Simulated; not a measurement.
Be₁₆H: several calculations on one system

### Relaxation

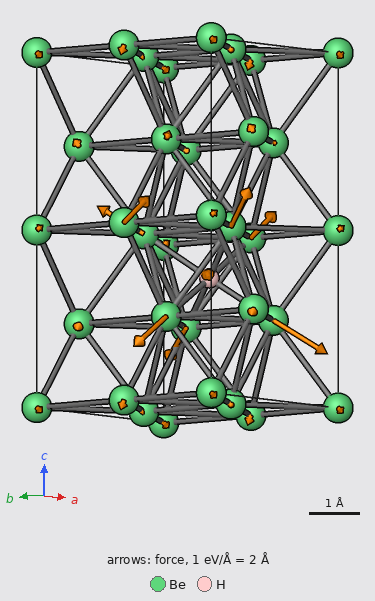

Starting geometry of a defect cell of composition Be16H with the computed forces as orange arrows. The picture is a ball-and-stick view of the cell of the calculation, reduced to other axes, seen from a free direction. Lengths and directions refer to the drawn axes.

It is an interstitial H in hcp Be. The run prepares the start of a later molecular dynamics calculation, from a guessed geometry.

The calculation used an electronic-structure code, DFT PBE, scalar-relativistic, plane waves, PAW.

Input
```yaml
accuracy: low
crystal:
  lattice:
    - [-2.29, -3.966396, 0.0]
    - [3.435, -1.983198, 0.0]
    - [0.0, 0.0, 7.17686]
  atoms:
    - { symbol: Be, position: [0.75, 0.5, 0.0] }
    - { symbol: Be, position: [0.5, 0.3333333, 0.25] }
    - { symbol: Be, position: [0.75, 0.5, 0.5] }
    - { symbol: Be, position: [0.5, 0.3333333, 0.75] }
    - { symbol: Be, position: [0.5, 0.0, 0.0] }
    - { symbol: Be, position: [0.25, 0.8333333, 0.25] }
    - { symbol: Be, position: [0.5, 0.0, 0.5] }
    - { symbol: Be, position: [0.25, 0.8333333, 0.75] }
    - { symbol: Be, position: [0.25, 0.5, 0.0] }
    - { symbol: Be, position: [0.0, 0.3333333, 0.25] }
    - { symbol: Be, position: [0.25, 0.5, 0.5] }
    - { symbol: Be, position: [0.0, 0.3333333, 0.75] }
    - { symbol: Be, position: [0.0, 0.0, 0.0] }
    - { symbol: Be, position: [0.75, 0.8333333, 0.25] }
    - { symbol: Be, position: [0.0, 0.0, 0.5] }
    - { symbol: Be, position: [0.75, 0.8333333, 0.75] }
    - { symbol: H, position: [0.5095291, 0.6599621, 0.3710601] }
basis:
  ecutwfc: 420.0
kpoints:
  mp_grid: { grid: [4, 4, 3] }
hamiltonian:
  xc: pbe
scf:
  occupations: { method: fermi_dirac, width: 0.1 }
  lower_state_search: "off"
relax:
  f_tol: 0.08
  max_steps: 25
  adjacent_minimum: "off"
```

Launched with:
```bash
dft run input.yaml --threads 1 --pin off --max-ram 3072MiB --backend cpu --events-out ev --progress --plain --runs-dir out
```

**What follows when this structure is relaxed?**

It isn't relaxed: the largest force vector, on Be14, is 0.67 eV/Å. The atoms end up moving mostly along the starting forces (cosine between the two patterns 0.95). The energy falls by 99.9 meV per cell of the calculation in 2 geometry steps. Largest force component: 0.56 eV/Å at the start, 0.054 eV/Å at the end. The largest moves, 0.053 Å, are those of Be3, Be6, Be11 and Be14. Be14 goes along [1 −2 −1]. Largest moves by element: Be 0.053 Å, H 0.024 Å. The cell doesn't change. Near-neighbour distances that change, for instance: Be3–Be11 2.290 → 2.369 Å, Be3–Be11 (another image) 2.290 → 2.211 Å, Be2–Be11 2.229 → 2.299 Å, Be2–Be14 2.290 → 2.357 Å. The run took 21 s on 1 thread of Arm Neoverse V1, with other jobs on the host, peak memory 0.36 GiB.

Limits of the set-up: the k-point mesh may be coarse for a cell with partly filled bands; the program's low-accuracy preset was used; the periodic images lie only 4.0 Å apart, so the values are limited by the cell's size.

### Dynamics

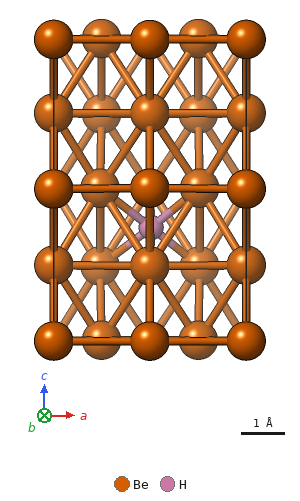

Starting frame of a dynamics run of Be with an interstitial H (17 atoms in the cell). Style: ball-and-stick. Shown: the simulation cell, along the b axis. Bonds to atoms that aren't drawn are left out.

Computed with an electronic-structure code, DFT PBE, scalar-relativistic, plane waves, PAW.

The input:
```yaml
accuracy: low
crystal:
  lattice:
    - [-2.29, -3.966396, 0.0]
    - [3.435, -1.983198, 0.0]
    - [0.0, 0.0, 7.17686]
  atoms:
    - { symbol: Be, position: [0.75179023, 0.49889973, -0.00022717] }
    - { symbol: Be, position: [0.49981089, 0.32481376, 0.24610474] }
    - { symbol: Be, position: [0.75850175, 0.49465912, 0.50393222] }
    - { symbol: Be, position: [0.50013182, 0.33774607, 0.75302908] }
    - { symbol: Be, position: [0.50009441, -0.00449567, -0.00334492] }
    - { symbol: Be, position: [0.24123133, 0.83747225, 0.24596526] }
    - { symbol: Be, position: [0.49975971, 0.00881532, 0.50401875] }
    - { symbol: Be, position: [0.24885336, 0.83410965, 0.74969873] }
    - { symbol: Be, position: [0.24885496, 0.49882164, -0.00018368] }
    - { symbol: Be, position: [0.00097656, 0.32887625, 0.24854538] }
    - { symbol: Be, position: [0.24119785, 0.49560231, 0.50387969] }
    - { symbol: Be, position: [0.00032981, 0.32916667, 0.7528518] }
    - { symbol: Be, position: [0.00030967, 0.00297737, -0.00298107] }
    - { symbol: Be, position: [0.75843007, 0.83857322, 0.24590265] }
    - { symbol: Be, position: [0.00083901, 0.00346435, 0.50099725] }
    - { symbol: Be, position: [0.75178069, 0.83401934, 0.74970563] }
    - { symbol: H, position: [0.50663701, 0.66310712, 0.37316575] }
basis:
  ecutwfc: 420.0
kpoints:
  mp_grid: { grid: [4, 4, 3] }
hamiltonian:
  xc: pbe
scf:
  occupations: { method: fermi_dirac, width: 0.1 }
  lower_state_search: "off"
md:
  timestep: 0.5
  n_steps: 140
  ensemble: nvt_langevin
  temperature: 600.0
  initial_velocities: maxwell_boltzmann
  seed: 422788
  friction: 0.005
```

Command:
```bash
dft run input.yaml --threads 1 --pin off --max-ram 3072MiB --backend cpu --events-out ev --progress --plain --runs-dir out
```

Q: What does the trajectory do?

A: The mean temperature in the second half is 428 K (standard deviation 69 K). The potential energy in the second half lies on average 45.8 meV per atom above the first frame. In the second half of the run the atoms are, in the root-mean-square, this far from where they began (common drift taken out): H 0.14 Å, Be 0.12 Å. The run lasts only 70 fs, too short to tell vibration from diffusion.

Along the run (each row but the first and the last is the mean over the interval that it begins):

```tsv
time (fs)	potential energy (meV/atom)	T (K)
0.0	0.0	565
8.5	58.8	198
17.0	58.5	227
25.5	39.6	400
34.0	39.6	445
42.5	53.9	338
51.0	43.0	441
59.5	41.9	495
68.0	55.5	432
```

The paths of the atoms, magnified 2 times:

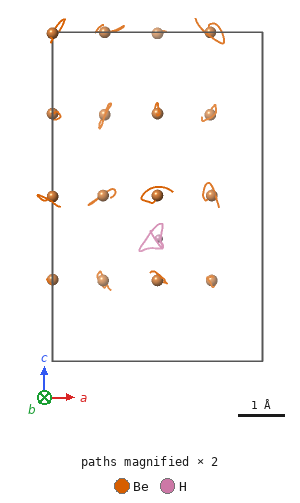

Limits of the set-up: the k-point mesh may be coarse for a cell with partly filled bands; the program's low-accuracy preset was used; the periodic images lie only 4.0 Å apart, so the values are limited by the cell's size.

The run took 13 min on 1 thread of Arm Neoverse V1 (shared host), peak memory 0.41 GiB.

### Dynamics

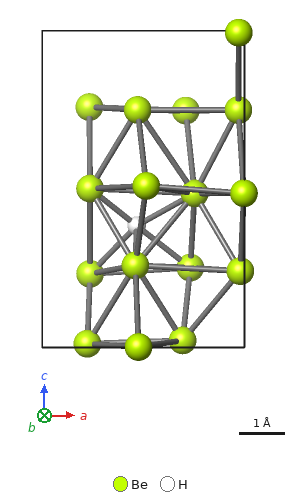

Starting frame of a dynamics run of Be with an interstitial H (17 atoms in the cell). It starts from the last geometry of an earlier run, with fresh velocities. A ball-and-stick model of the simulation cell, seen along the b axis. Bonds to atoms that aren't drawn are left out.

These are results of an electronic-structure code, DFT PBE, scalar-relativistic, plane waves, PAW, not measurements.

The input:
```yaml
accuracy: low
crystal:
  lattice:
    - [-2.29, -3.966396, 0.0]
    - [3.435, -1.983198, 0.0]
    - [0.0, 0.0, 7.17686]
  atoms:
    - { symbol: Be, position: [0.6901992, 0.49726074, 0.01837725] }
    - { symbol: Be, position: [0.45673848, 0.34444534, 0.25503403] }
    - { symbol: Be, position: [0.74964465, 0.49702968, 0.48222514] }
    - { symbol: Be, position: [0.46778189, 0.3849144, 0.74566006] }
    - { symbol: Be, position: [0.47239214, 0.00430208, -0.00247518] }
    - { symbol: Be, position: [0.23279095, 0.83843376, 0.22852521] }
    - { symbol: Be, position: [0.51049925, 0.04015727, 0.50585215] }
    - { symbol: Be, position: [0.22916268, 0.89106257, 0.75475382] }
    - { symbol: Be, position: [0.21927654, 0.50015864, 0.00798563] }
    - { symbol: Be, position: [-0.02429793, 0.32851768, 0.23693907] }
    - { symbol: Be, position: [0.23265114, 0.51885855, 0.49758217] }
    - { symbol: Be, position: [-0.03398821, 0.38429546, 0.74516973] }
    - { symbol: Be, position: [-0.03213229, 0.01231838, -0.01064934] }
    - { symbol: Be, position: [0.72836748, 0.81103287, 0.24804615] }
    - { symbol: Be, position: [-0.00651253, 0.01984232, 0.48251121] }
    - { symbol: Be, position: [0.70600269, 0.88445548, 0.74341878] }
    - { symbol: H, position: [0.46295893, 0.66371029, 0.380396] }
basis:
  ecutwfc: 420.0
kpoints:
  mp_grid: { grid: [4, 4, 3] }
hamiltonian:
  xc: pbe
scf:
  occupations: { method: fermi_dirac, width: 0.1 }
  lower_state_search: "off"
md:
  timestep: 0.5
  n_steps: 240
  ensemble: nvt_langevin
  temperature: 840.0
  initial_velocities: maxwell_boltzmann
  seed: 559778
  friction: 0.01
```

Command:
```bash
dft run input.yaml --threads 1 --pin off --max-ram 3072MiB --backend cpu --events-out ev --progress --plain --runs-dir out
```

What does the trajectory do?

Answer. The mean temperature in the second half is 823 K (standard deviation 131 K). The potential energy in the second half lies on average 33.6 meV per atom above the first frame. Root-mean-square distances from the starting positions over the second half, with the common drift of all atoms taken out: H 0.88 Å, Be 0.21 Å. Against the typical shortest distance between atoms in the first frame, about 2.1 Å, the H atoms wander away from their sites and keep going, while the Be atoms only vibrate.

Along the run (each row but the first and the last is the mean over the interval that it begins):

```csv
time (fs),potential energy (meV/atom),T (K)
0.0,0.0,791
15.0,27.9,640
30.0,17.2,681
45.0,42.0,554
60.0,24.7,795
75.0,35.6,886
90.0,52.9,700
105.0,21.2,911
120.0,26.8,849
```

The paths of the atoms:

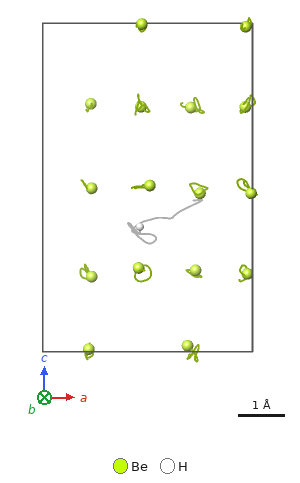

Limits of the set-up: the k-point mesh may be coarse for a cell with partly filled bands; the program's low-accuracy preset was used; the periodic images lie only 4.0 Å apart, so the values are limited by the cell's size.
